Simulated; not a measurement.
**Run report: AlIn5Sb6, band-structure calculation (part 1 of 2)**

AlIn5Sb6 (12 atoms in the cell), computed with DFT PBE, scalar-relativistic, plane waves, PAW, no spin polarisation.

The structure was made by a generator, so it may or may not be a known phase. Figures and captions count atoms from 1; the log counts them from 0 in places.

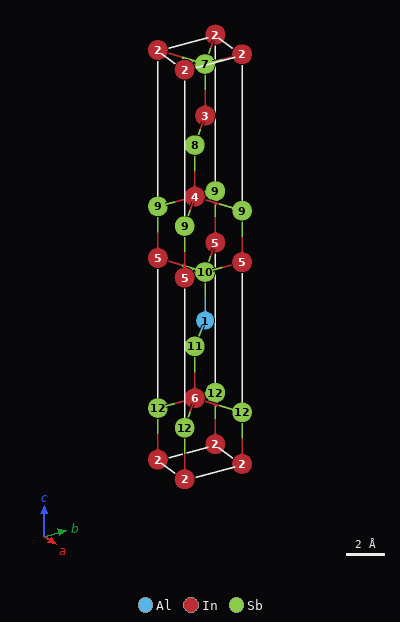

**Figure 1.** The structure as given in the input (ball-and-stick view of the cell of the calculation, seen slightly off an axis; atoms are numbered from 1 in the order of the input). An atom can appear more than once, as a periodic image. Near neighbours in the periodic cell (some may lie outside the picture): Al has 4 Sb at 2.70 to 2.79 Å; In has 4 Sb at 2.85 to 2.88 Å; Sb has 4 In at 2.85 to 2.87 Å; Sb has 1 Al at 2.70 Å and 3 In at 2.86 Å; Sb has 3 Al at 2.79 Å and 1 In at 2.88 Å.

**Input**
```yaml
crystal:
  lattice:
    - [4.6417597471, 2.89e-08, 0.0]
    - [-2.3208798985, 4.0198818448, 0.0]
    - [0.0, 0.0, 22.7602019]
  atoms:
    - { symbol: Al, position: [0.3333333333, 0.6666666667, 0.33326] }
    - { symbol: In, position: [0.0, 0.0, 0.002705] }
    - { symbol: In, position: [0.3333333333, 0.6666666667, 0.833409] }
    - { symbol: In, position: [0.6666666667, 0.3333333333, 0.664107] }
    - { symbol: In, position: [0.0, 0.0, 0.495009] }
    - { symbol: In, position: [0.6666666667, 0.3333333333, 0.172071] }
    - { symbol: Sb, position: [0.3333333333, 0.6666666667, 0.959419] }
    - { symbol: Sb, position: [0.6666666667, 0.3333333333, 0.790113] }
    - { symbol: Sb, position: [0.0, 0.0, 0.620894] }
    - { symbol: Sb, position: [0.3333333333, 0.6666666667, 0.451686] }
    - { symbol: Sb, position: [0.6666666667, 0.3333333333, 0.298647] }
    - { symbol: Sb, position: [0.0, 0.0, 0.12868] }
basis:
  ecutwfc: 420
kpoints:
  mp_grid: { grid: [12, 12, 2] }
  band_path:
    path:
      - [[0.0, 0.0, 0.0], [0.5, 0.0, 0.0], [0.33333333, 0.33333333, 0.0], [0.0, 0.0, 0.0], [0.0, 0.0, 0.5], [0.5, 0.0, 0.5], [0.33333333, 0.33333333, 0.5], [0.0, 0.0, 0.5]]
      - [[0.5, 0.0, 0.5], [0.5, 0.0, 0.0]]
      - [[0.33333333, 0.33333333, 0.5], [0.33333333, 0.33333333, 0.0]]
    npoints: 10
hamiltonian:
  xc: pbe
scf:
  occupations: { method: gaussian, width: 0.1 }
  n_extra_bands: 30
output:
  forces: true
  stress: true
  eigenvalues: true
  populations: true
  dos: { projected: true, de: 0.02, nscf_kmesh: { grid: [15, 15, 3] } }
  bader: false
  write_density: true
  write_potential: true
  elf: true
  volumetric_format: npy
```

Machine: 4 threads of Intel Xeon (Granite Rapids), 128 GiB of memory available, shared host.

Command:
```bash
dft run input.yaml --threads 4 --pin off --max-ram 8192MiB --backend cpu --events-out ev --progress --plain --runs-dir out
```

**The program's output**
```
scf.n_extra_bands = 30 over 79 filled bands (N_el = 158.0): the run solves 109 bands
Engine: dft, x86_64-unknown-linux-gnu
Pseudopotentials: kind: paw
Pseudopotential: Al, paw, valence charge 3, recommended cutoff 420 eV (normal), Al.paw
Pseudopotential: In, paw, valence charge 13, recommended cutoff 420 eV (normal), In.paw
Pseudopotential: Sb, paw, valence charge 15, recommended cutoff 420 eV (normal), Sb.paw
Functional definition: PBE
  parameter kappa = 0.804
  parameter beta = 0.06672455060314922
  exchange = pbe_x(kappa = kappa, mu = beta*pi^2/3)
  correlation = pbe_c(beta = beta)
Crystal: 12 atoms, lattice volume = 424.690 Å³
Basis set: ecut = 420 eV, 8363 PW (Γ), exchange–correlation on 64×64×320 points (8 copies of the dense FFT grid, shifted against one another)
Bands: 109, of which v1, the nominal top of the filled ones, is band 79 counted from 1 (78 counted from 0)
Symmetry: 6 space group operations
Space group: P3m1 (ITA 156), of the structure as read, at distance tolerance 7.5e-5 Å
k-points: 38 of 288 (time reversal used)
Non-local potential: Al, projectors of the file, l = 0: 2, l = 1: 2, l = 2: 1
Non-local potential: In, projectors of the file, l = 0: 2, l = 1: 2, l = 2: 2, l = 3: 2
Non-local potential: Sb, projectors of the file, l = 0: 2, l = 1: 2, l = 2: 2, l = 3: 2
PAW form: soft (Blöchl's): semilocal exchange-correlation on the pseudo side does not see the compensation charge
PAW one-centre angular grid: Al, 110 points (default); XC on 64 Gauss nodes
PAW one-centre angular grid: In, 590 points (default); XC on 64 Gauss nodes
PAW one-centre angular grid: Sb, 590 points (default); XC on 64 Gauss nodes
Initial density: superposition of atomic densities (neutral atoms: chi_scale 0, normalization atom), corrected by the library's trained network
Initial wavefunctions: pseudopotential atomic-orbital guess
Functional: x = pbe(κ = 0.804, μ = 0.2195149727645171), c = pbe(β = 0.06672455060314922)
SCF iter   1: F=—  HF=-67435.172862 eV  |F-HF|=—  |Δ(HF+E_count)|=         —  Δρ=1.82e-3  dr2=5.37e-2  ethr=1.77e-3  ⟨swp⟩=6.6  Hψ=17400  notcnv=0  defer=307
preconditioner: auto → Resta (q_TF=auto, 2.314 Å⁻¹)  ε∞=2.6  [insulator: Δε(μ)=0.349 eV  Ē_g=14.024 eV  σ=0.100 eV  W_gap=0.76  n_scr=94 (ndim 8)  ℏωp=17.8 eV  f_vac=0.111  D(μ)=0.17/eV (n_scr^D=0)  ε∞_Penn≈2.6]
SCF iter   2: F=—  HF=-67435.153909 eV  |F-HF|=—  |Δ(HF+E_count)|=   1.90e-2  Δρ=1.08e-3  dr2=2.30e-2  ethr=3.40e-5  ⟨swp⟩=2.0  Hψ=6377  notcnv=0  defer=329
SCF iter   3: F=—  HF=-67435.153341 eV  |F-HF|=—  |Δ(HF+E_count)|=   5.68e-4  Δρ=5.50e-4  dr2=1.68e-2  ethr=1.46e-5  ⟨swp⟩=2.0  Hψ=3761  notcnv=0  defer=329
SCF iter   4: F=—  HF=-67435.152523 eV  |F-HF|=—  |Δ(HF+E_count)|=   8.18e-4  Δρ=2.52e-4  dr2=1.36e-3  ethr=1.06e-5  ⟨swp⟩=2.0  Hψ=3648  notcnv=0  defer=329
SCF iter   5: F=—  HF=-67435.152799 eV  |F-HF|=—  |Δ(HF+E_count)|=   2.76e-4  Δρ=1.54e-4  dr2=1.72e-4  ethr=8.60e-7  ⟨swp⟩=2.0  Hψ=3996  notcnv=0  defer=329
SCF iter   6: F=—  HF=-67435.153016 eV  |F-HF|=—  |Δ(HF+E_count)|=   2.17e-4  Δρ=7.37e-5  dr2=1.94e-4  ethr=1.09e-7  ⟨swp⟩=2.0  Hψ=5133  notcnv=0  defer=329
SCF iter   7: F=—  HF=-67435.153031 eV  |F-HF|=—  |Δ(HF+E_count)|=   1.51e-5  Δρ=3.97e-5  dr2=5.80e-5  ethr=1.09e-7  ⟨swp⟩=2.0  Hψ=3805  notcnv=0  defer=329
SCF iter   8: F=—  HF=-67435.153191 eV  |F-HF|=—  |Δ(HF+E_count)|=   1.60e-4  Δρ=2.09e-5  dr2=2.12e-6  ethr=3.67e-8  ⟨swp⟩=1.0  Hψ=4103  notcnv=0  defer=398
SCF iter   9: F=—  HF=-67435.153195 eV  |F-HF|=—  |Δ(HF+E_count)|=   3.82e-6  Δρ=6.24e-6  dr2=2.83e-7  ethr=1.34e-9  ⟨swp⟩=2.0  Hψ=6083  notcnv=0  defer=398
SCF iter  10: F=-67435.153195 eV  HF=-67435.153195 eV  |F-HF|=2.58e-8  |Δ(HF+E_count)|=   2.91e-7  Δρ=1.90e-6  dr2=4.03e-8  ethr=6.33e-11  ⟨swp⟩=19.3  Hψ=33865  notcnv=0
SCF 1 converged in 10 iterations: F = -67435.153195 eV  dr2 = 4.03e-8
  greatest PAW one-centre occupation: 0.995 electrons in one spin orbital (limit 2), on the Sb atom at site 9 (counted from 0), in its partial waves of l = 2
```

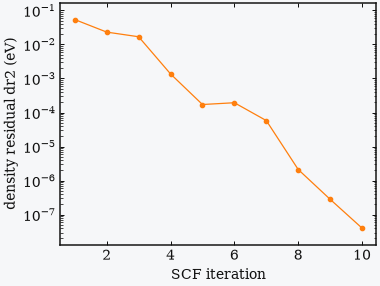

**Figure 2.** Convergence of the self-consistent field: density residual dr2 against the SCF iteration. The residual falls almost steadily, with no more than small rises.

```
NSCF: frozen V_eff on 93 k-points
NSCF: frozen V_eff on 73 k-points
SCF converged after 10 iterations
Free energy (F): -67435.153195 eV
Harris-Foulkes:  -67435.153195 eV  (|F-HF|=2.58e-8)
Internal energy: -67435.152337 eV  (E = F + TS)
E sigma→0 (E₀):  -67435.152766 eV
Entropy (-TS):   -0.000859 eV (-0.072 meV/atom)
Fermi energy:    6.528794 eV
--- Per-component energies (eV) ---
  E_band       = -1616.170325
  E_kinetic    = 2474.293732
  E_local      = -19259.749035  (includes V_loc(G=0)·N_el)
  E_nonlocal   = 4022.278060
  E_hartree    = 8371.386112
  E_xc         = -1942.093963
  E_vxc        = -1096.658715  (∫ρ·V_xc dr)
  E_paw        = -48700.128242  (= ΣΔE_a)
  E_vpaw       = -4499.104004  (= ΣTr[D̂ρ^β])
  E_aug_tail   = 0.000118  (compensation charges beyond the density's cutoff)
  E_ewald      = -12401.139119
  E_smearing   = -0.000859  (= −TS)
  E_closure    = 0.000000  (closes the sum)
  Σ components = -67435.153195   (vs F -67435.153195, Δ=0.00e0)
--- Forces (eV/Å), atoms counted from 1 ---
  atom   1  Al     0.00000000     0.00000000     0.00209636
  atom   2  In     0.00000000     0.00000000     0.00098309
  atom   3  In     0.00000000     0.00000000     0.00092861
  atom   4  In    -0.00000000     0.00000000     0.00065120
  atom   5  In     0.00000000     0.00000000     0.00087221
  atom   6  In    -0.00000000     0.00000000     0.00040475
  atom   7  Sb     0.00000000    -0.00000000    -0.00076382
  atom   8  Sb     0.00000000    -0.00000000    -0.00072365
  atom   9  Sb    -0.00000000    -0.00000000    -0.00038248
  atom  10  Sb     0.00000000    -0.00000000     0.00034143
  atom  11  Sb     0.00000000    -0.00000000    -0.00314317
  atom  12  Sb     0.00000000    -0.00000000    -0.00125677
  max |Σ_I F_I| component: 7.75e-6 eV/Å
--- Stress (GPa, compression-positive) ---
       -0.002145       0.000000       0.000000
        0.000000      -0.002145       0.000000
        0.000000       0.000000      -0.002546
  P = ⅓ Tr σ = -0.0023 GPa (-0.023 kbar)
--- Band table (eV; the first three rows and the last of 38) ---
  k-point 0: bands = ["-22.0615", "-22.0544", "-22.0544", "-22.0456", "-22.0456", "-22.0210", "-22.0181", "-22.0181", "-22.0089", "-22.0060", "-22.0060", "-22.0056", "-22.0056", "-21.9950", "-21.9936", "-21.9936", "-21.9919", "-21.9919", "-21.9812", "-21.9812", "-21.9796", "-21.9796", "-21.9765", "-21.9731", "-21.9731", "-21.9651", "-21.9608", "-21.9608", "-21.9572", "-21.9572", "-8.0423", "-8.0274", "-8.0149", "-8.0119", "-8.0119", "-8.0028", "-8.0028", "-8.0005", "-7.9913", "-7.9913", "-7.9799", "-7.9780", "-7.9780", "-7.9621", "-7.9621", "-7.9484", "-7.9484", "-7.9410", "-7.9410", "-7.9287", "-7.9287", "-7.9153", "-7.9153", "-7.9002", "-7.9002", "-3.9089", "-3.6936", "-3.6589", "-3.1161", "-3.0835", "-2.6872", "1.1187", "1.9666", "2.0945", "3.9326", "4.1196", "5.3179", "5.3179", "5.6978", "5.6978", "5.7923", "5.7923", "6.1131", "6.1131", "6.1159", "6.2172", "6.2172", "6.3711", "6.4794", "6.4794", "6.8789", "7.1291", "7.2192", "7.3648", "7.4595", "9.3213", "9.3213", "9.4207", "9.7144", "9.7144", "9.9163", "9.9163", "9.9558", "10.1056", "10.1056", "10.2311", "10.3338", "10.3338", "10.3550", "10.3550", "11.9926", "12.1818", "12.2766", "12.5922", "13.1864", "13.2430", "13.2764", "13.3117", "13.4256"]
  k-point 1: bands = ["-22.0615", "-22.0544", "-22.0544", "-22.0456", "-22.0456", "-22.0210", "-22.0181", "-22.0181", "-22.0089", "-22.0060", "-22.0060", "-22.0056", "-22.0056", "-21.9950", "-21.9936", "-21.9936", "-21.9919", "-21.9919", "-21.9812", "-21.9812", "-21.9796", "-21.9796", "-21.9765", "-21.9731", "-21.9731", "-21.9651", "-21.9608", "-21.9608", "-21.9572", "-21.9572", "-8.0423", "-8.0274", "-8.0149", "-8.0119", "-8.0119", "-8.0028", "-8.0028", "-8.0005", "-7.9913", "-7.9913", "-7.9799", "-7.9780", "-7.9780", "-7.9621", "-7.9621", "-7.9484", "-7.9484", "-7.9410", "-7.9410", "-7.9287", "-7.9287", "-7.9153", "-7.9153", "-7.9002", "-7.9002", "-3.8716", "-3.8240", "-3.4300", "-3.3998", "-2.8342", "-2.7898", "1.3231", "1.4157", "2.8725", "3.0325", "5.0532", "5.2707", "5.3187", "5.3187", "5.6680", "5.6680", "5.8806", "5.8806", "5.9838", "5.9838", "6.3329", "6.3329", "6.4333", "6.4333", "6.7847", "7.0959", "7.1203", "7.1447", "7.2790", "7.3965", "9.3580", "9.3580", "9.4602", "9.6102", "9.6272", "9.6272", "9.9340", "9.9340", "10.1957", "10.1957", "10.2680", "10.2680", "10.3659", "10.3659", "10.9095", "11.2065", "12.4832", "12.5308", "12.6417", "12.6699", "13.3567", "13.4089", "13.4089", "13.4264"]
```

The PBE single point behind this (12 atoms in its input) took 1.9 min of wall time on 4 threads of Intel Xeon 6975P-C (Granite Rapids). The machine was shared, so the time is rough. The program was a development build.
